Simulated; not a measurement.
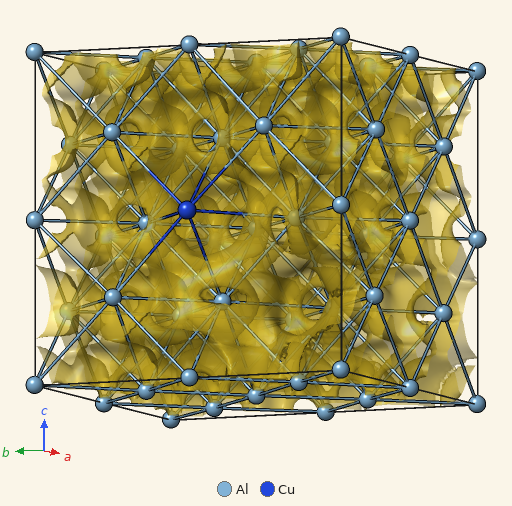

Figure 1: Al₃₀Cu (cell with a defect). Isosurface of the electron localisation function at 0.55 (yellow), seen at an oblique angle. Core shells and regions of very low density are left out. Sticks mark near contacts.

Computed without spin polarisation; PAW files of the earlier set (soft_1).

Level of theory: DFT PBE-D3(BJ), scalar-relativistic, plane waves, PAW.

In a PAW calculation such maps are meaningful between the atoms, not at the nuclei.

Identify the bonds, lone pairs and shells in this picture.

The ELF exceeds this value in one network that runs through the whole crystal, counted in one cell of 31 atoms. Regions shared between cells count once.

Values along some short contacts:
Al–Al (2.76 Å): the ELF peaks at about 0.75 between the atoms. Al–Cu (2.80 Å): the ELF is about 0.45 at the midpoint.

The PBE-D3(BJ) relaxation behind this (31 atoms in its input) took 37 s (wall time) on 4 threads of Arm Neoverse V1, with a peak memory of 1.4 GiB. The host was shared, and the program was a development build.
